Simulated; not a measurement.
## Electronic structure of TePb16O15 (cell with a defect) in real space

```yaml
crystal:
  lattice:
    - [-5.89310, 5.49040, 4.75280]
    - [5.89310, -5.49040, 4.75280]
    - [5.89310, 5.49040, -4.75280]
  atoms:
    - { symbol: Pb, position: [0.60511, 0.27374, 0.62885] }
    - { symbol: Pb, position: [0.11144, 0.74234, 0.60378] }
    - { symbol: Pb, position: [0.14517, 0.22044, 0.11562] }
    - { symbol: Pb, position: [0.61415, 0.74983, 0.11399] }
    - { symbol: Pb, position: [0.43681, 0.82909, 0.40246] }
    - { symbol: Pb, position: [0.82337, 0.21564, 0.40246] }
    - { symbol: Pb, position: [0.87043, 0.75107, 0.88143] }
    - { symbol: Pb, position: [0.38036, 0.26100, 0.88143] }
    - { symbol: Pb, position: [0.62187, 0.48788, 0.36226] }
    - { symbol: Pb, position: [0.12438, 0.99039, 0.36226] }
    - { symbol: Pb, position: [0.11956, 0.47906, 0.87285] }
    - { symbol: Pb, position: [0.64379, 0.00329, 0.87285] }
    - { symbol: Pb, position: [0.39918, 0.51367, 0.66285] }
    - { symbol: Pb, position: [0.89336, 0.01164, 0.65500] }
    - { symbol: Pb, position: [0.85366, 0.50553, 0.10919] }
    - { symbol: Pb, position: [0.36513, 0.99445, 0.10959] }
    - { symbol: Te, position: [0.13420, 0.48462, 0.36882] }
    - { symbol: O, position: [0.71082, 0.11290, 0.57372] }
    - { symbol: O, position: [0.65334, 0.56521, 0.96855] }
    - { symbol: O, position: [0.15783, 0.01877, 0.92660] }
    - { symbol: O, position: [0.82548, 0.45082, 0.53377] }
    - { symbol: O, position: [0.33294, 0.95828, 0.53377] }
    - { symbol: O, position: [0.33612, 0.44754, 0.02882] }
    - { symbol: O, position: [0.83128, 0.94270, 0.02882] }
    - { symbol: O, position: [0.58918, 0.80631, 0.64146] }
    - { symbol: O, position: [0.08514, 0.30228, 0.64146] }
    - { symbol: O, position: [0.08082, 0.80590, 0.12892] }
    - { symbol: O, position: [0.57302, 0.29810, 0.12892] }
    - { symbol: O, position: [0.42275, 0.18271, 0.35545] }
    - { symbol: O, position: [0.90636, 0.69565, 0.35201] }
    - { symbol: O, position: [0.94378, 0.19505, 0.88884] }
    - { symbol: O, position: [0.40915, 0.70410, 0.86324] }
```

Not relaxed (largest force component 0.4 eV/Å); computed pressure about 2 GPa in this cell.

These are results of DFT, r2SCAN, plane-wave PAW, default files, scalar-relativistic, not measurements.

The density is the valence pseudo-density of a PAW calculation; it isn't the true density close to the nuclei.

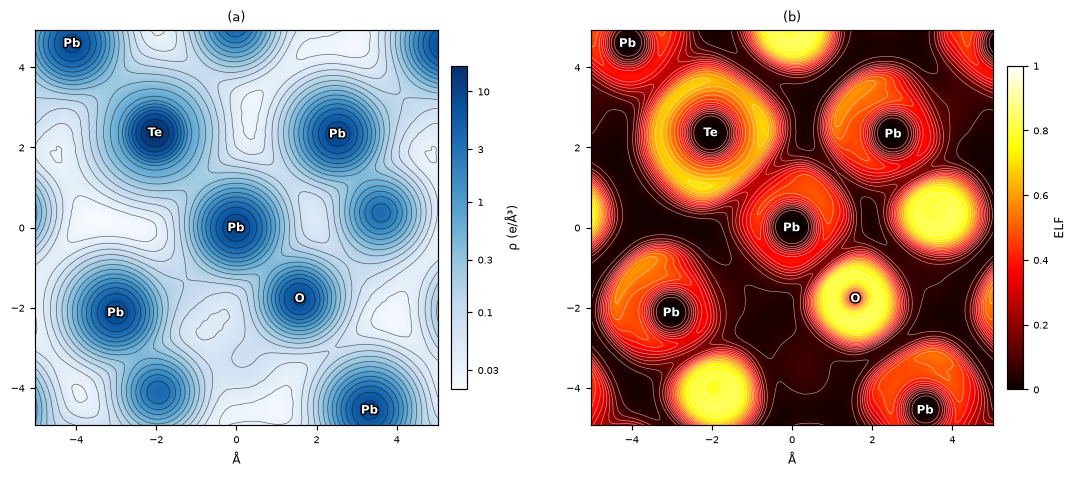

Figure 1. (a) valence charge density (pseudo); (b) electron localisation function on the (011̄) plane of the calculation cell.

> Read the bonding off the picture.

Atoms in the plane: Pb, Te and O. Atoms just off the plane (O, 0.4 Å away) can leave unmarked features too. Pb–O (2.38 Å): ρ at the midpoint is about 0.41 e/Å³; the ELF is about 0.15 at the midpoint: no localised pair shows between them. Between the atoms the lowest density in this plane is 0.02 e/Å³.

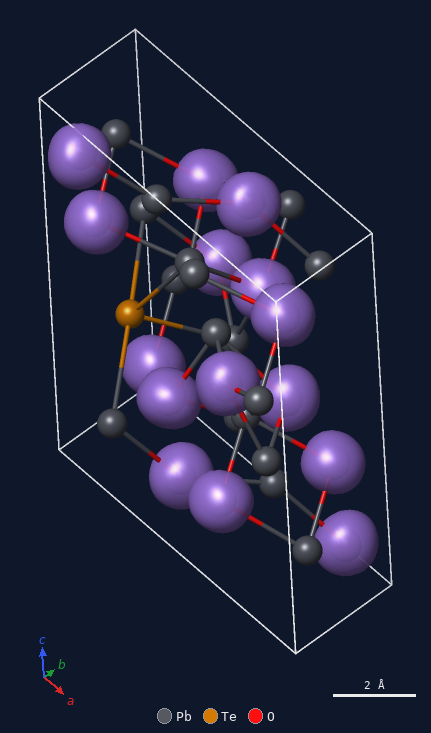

Figure 2. Isosurface of the ELF at 0.75 (purple), seen slightly off an axis. Only the valence region is drawn (cores and ρ < 0.01 e/Å³ removed). Sticks mark near contacts.

> Identify the bonds, lone pairs and shells in this picture.

The ELF exceeds this value in 15 regions wrapped around O (the valence shell of each), counted in one cell of 32 atoms. Regions shared between cells count once. Along the contacts the grid gives the following. Pb–O (2.22 Å): the ELF peaks at about 0.80 in the valence shell of O, 0.6 Å from its nucleus, and drops to about 0.20 between the two atoms. Te–Pb (2.93 Å): the ELF is about 0.50 at the midpoint and 0.30 at its lowest between the atoms.

> Metal or insulator at this level of theory?

It is gapped, with a Kohn–Sham gap of 1.6 eV on the k-point mesh, an upper bound to the gap of this method.

Time and hardware: the run behind this (32 atoms in its input) took 2.7 min on 4 threads of Intel Xeon at 2.7 GHz, with a peak memory of 4.5 GiB. Command: `dft run input.yaml --threads 4 --pin off --max-ram 8192MiB --backend cpu --events-out ev --progress --plain --runs-dir out`. The host was shared, so the time is rough. The program was a development build.
